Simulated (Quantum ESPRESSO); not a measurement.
**A series of single points on NbW**

System: NbW (Fm-3m, 2 atoms in the cell).
Method: Kohn-Sham DFT of a periodic cell, PBE, SSSP 1.3 efficiency PBE, no spin polarisation (Quantum ESPRESSO 7.5).

The 7 runs differ only in the geometry, by an even scaling of the cell at fixed fractional positions. The structure was built on a prototype by a generator; it need not be a known phase.

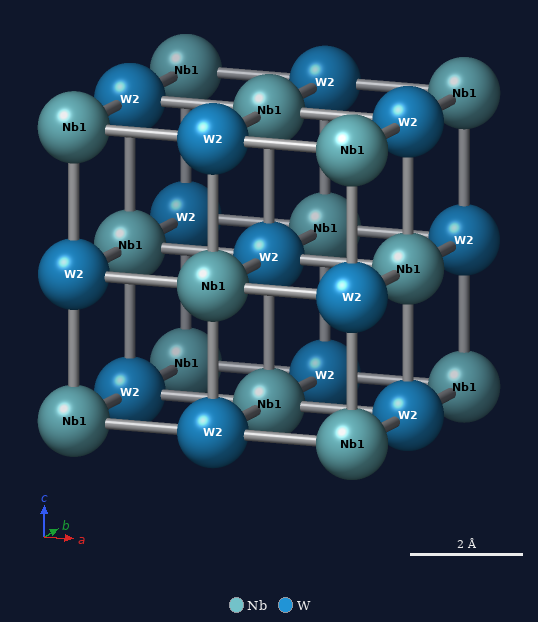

Figure 1. The structure of run 4 (ball-and-stick view of the cell 4 times as large as that of the calculation, set on its symmetry axes, seen slightly off an axis; atoms are numbered from 1 in the order of the input).

**Input of run 4**
```
&CONTROL
  calculation = 'scf'
  prefix = 'pwscf'
  outdir = './tmp'
  pseudo_dir = './pseudo'
  tprnfor = .true.
  tstress = .true.
  disk_io = 'nowf'
/
&SYSTEM
  ibrav = 0
  nat = 2
  ntyp = 2
  ecutwfc = 55
  ecutrho = 440
  nbnd = 21
  occupations = 'smearing'
  smearing = 'fd'
  degauss = 0.00367493
/
&ELECTRONS
  conv_thr = 4d-10
  electron_maxstep = 120
  mixing_beta = 0.5
/
ATOMIC_SPECIES
Nb    92.9064 Nb.pbe-spn-kjpaw_psl.0.3.0.UPF
W    183.8400 W_pbe_v1.2.uspp.F.UPF
CELL_PARAMETERS angstrom
   0.0000000000    2.6793400000    2.6793400000
   2.6793400000    0.0000000000    2.6793400000
   2.6793400000    2.6793400000    0.0000000000
ATOMIC_POSITIONS crystal
Nb     0.0000000000    0.0000000000    0.0000000000
W      0.5000000000    0.5000000000    0.5000000000
K_POINTS automatic
9 9 9 0 0 0
```

Command:
```bash
OMP_NUM_THREADS=1 pw.x -in pw.in > pw.out
```

Run 3 differs from it as follows:
```diff
-   0.0000000000    2.6793400000    2.6793400000
-   2.6793400000    0.0000000000    2.6793400000
-   2.6793400000    2.6793400000    0.0000000000
+   0.0000000000    2.6613573105    2.6613573105
+   2.6613573105    0.0000000000    2.6613573105
+   2.6613573105    2.6613573105    0.0000000000
```

**Results, with one run withheld**

```csv
run,volume per atom (Å³),"free energy per atom, from the lowest run given (meV)",pressure (GPa)
1,18.081,42.17,12.03
2,18.465,18.31,7.58
3,18.850,?,?
4,19.235,0.00,−0.03
5,19.619,3.65,−3.28
6,20.004,14.74,−6.22
7,20.389,32.54,−8.87
```

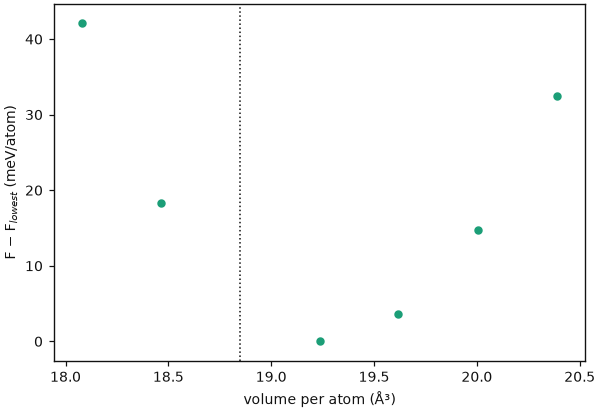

Figure 2. Free energy per atom of the runs given; the dotted line marks run 3.

What should run 3 give?

A cubic polynomial in V^(−2/3) (the Birch–Murnaghan form), fitted to the 6 runs given, misses them by at most 0.01 meV per atom. With x = V^(−2/3) − 0.13913 Å⁻², it reads F = −0.00043897 − 230.88 x + 1.1914e+06 x² + 9.9802e+05 x³ (meV per atom). At run 3 it gives 4.57 meV per atom, and the run itself gives 4.59. The slope of the fit gives a pressure −dF/dV of 3.75 GPa there, and the run prints 3.58 GPa. The two needn't agree exactly: the fit is approximate, and the printed stress carries an error of its own. The fit has its minimum at 19.249 Å³ per atom, where V d²F/dV² gives 171 GPa: the bulk modulus at this level, since symmetry fixes the shape and the positions.

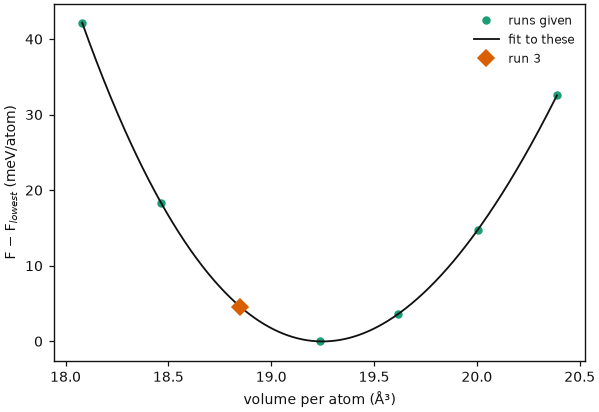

Figure 3. The fit and the withheld run.

**Some lines of the output (run 3)**
```
[...]
     total energy              =    -493.11175880 Ry
     total energy              =    -493.11746745 Ry
     total energy              =    -493.23390132 Ry
     total energy              =    -493.23609553 Ry
     total energy              =    -493.23618297 Ry
     total energy              =    -493.23620897 Ry
     total energy              =    -493.23621086 Ry
     total energy              =    -493.23621095 Ry
     total energy              =    -493.23621096 Ry
     the Fermi energy is    17.6925 ev
!    total energy              =    -493.23621096 Ry
     The total energy is F=E-TS. E is the sum of the following terms:
     Computing stress (Cartesian axis) and pressure
          total   stress  (Ry/bohr**3)                   (kbar)     P=       35.82
```

Notes on the run: negative rho. Spin–orbit coupling is left out, which matters for W.

Run times: 7 timed runs behind this (PBE single point; inputs of 2 atoms) took 33 to 34 s of wall time each (median 34 s), on one thread of Arm Neoverse V2. The hosts were shared, so the times are rough.
